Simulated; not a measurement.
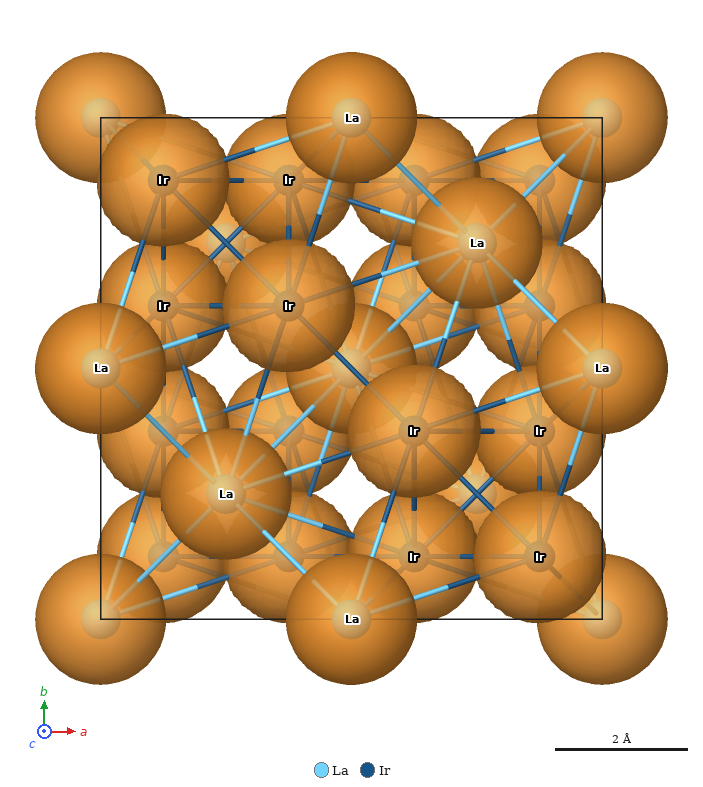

Figure. LaIr$_{2}$. Isosurface of the valence charge density (pseudo) at 0.8 e/Å³ (orange), seen along the c axis. Sticks mark near contacts.

Space group Fd-3m; a generated structure, not necessarily the stable one; built by placing these elements on a known structure type; computed without spin polarisation.

The calculation used DFT PBEsol, scalar-relativistic, plane waves, PAW.

Core electrons are frozen (PAW), and the valence fields are smoothed inside the atomic spheres.

Q: Which contacts does the surface bridge?

A: At this value the density breaks into separate islands; it holds about 70 % of the electrons treated as valence (semicore included). It bridges none of the near contacts. It is pinched off along the sampled Ir–Ir (2.70 Å), La–Ir (3.17 Å) and La–La (3.31 Å) contacts. On the grid the lowest density along these lines, outside the cores, is 0.46 e/Å³ (Ir–Ir, 2.70 Å), 0.22 e/Å³ (La–Ir, 3.17 Å) and 0.12 e/Å³ (La–La, 3.31 Å).

The PBEsol single point behind this (24 atoms in its input) took 5.7 s of wall time on 8 threads of Intel Xeon Platinum 8175M (Skylake/Cascade Lake), with a peak memory of 2 GiB. The host was shared, so the time is rough. The program was a development build.
